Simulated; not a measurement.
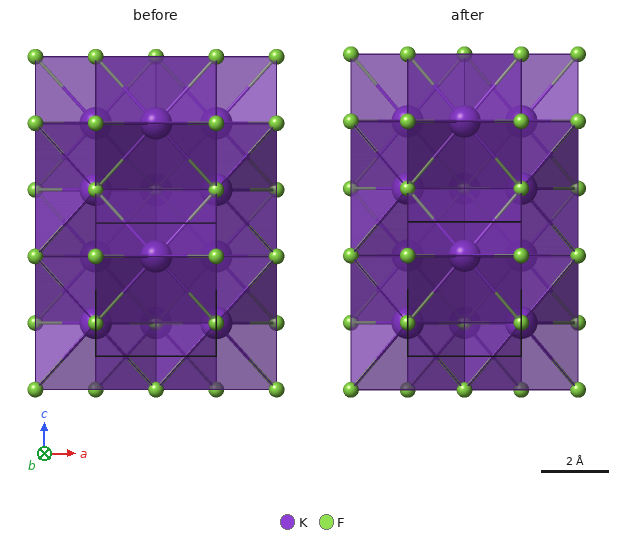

The structure of crystalline KF (built on the TlCl-63 type type) before (left) and after (right) a relaxation, at one scale.

A polyhedral model of the conventional cell (2 times the calculation's cell), repeated 1 × 1 × 2 with one cell outlined, seen along the b axis. Lengths and directions refer to the drawn axes.

These are results of an electronic-structure code, DFT, PBEsol, plane waves, PAW, not measurements. (plane-wave cutoff 420 eV; k-point mesh 6 × 6 × 6; occupations fermi dirac; smearing width 0.03 eV; no spin polarisation; cell and atoms relaxed; force threshold 0.01 eV/Å; at most 120 steps)

### Describe what moved and what it gained.

Over 7 accepted moves (9 points after the start) the energy falls by 0.203 eV per cell of the calculation. The largest force component goes from 0.56 to 0.00035 eV/Å. Pressure: −1.48 GPa at the start and −0.02 GPa at the end. At 2 points the geometry stayed and the basis and grid were re-selected for the new cell (energy shift of 4.4 meV per cell of the calculation at most each time). The largest moves relative to the cell, 0.21 Å, are those of F atoms. Largest moves by element: F 0.21 Å, K 0.10 Å. The drawn cell changes as follows: a 3.618 → 3.408 Å (−5.8 %), b 10.352 → 10.283 Å (−0.7 %), c 3.995 → 4.028 Å (+0.8 %); the volume changes by −5.7 %. Among the contacts that change: K–K 3.618 → 3.408 Å, F–K 3.214 → 3.048 Å, K–K 3.079 → 3.224 Å, F–K 2.519 → 2.614 Å. The space group stays Cmcm (No. 63). The run took 11 s on 2 threads of AMD EPYC 7R13 Processor (Zen 3), on a shared host, peak memory 0.6 GiB.
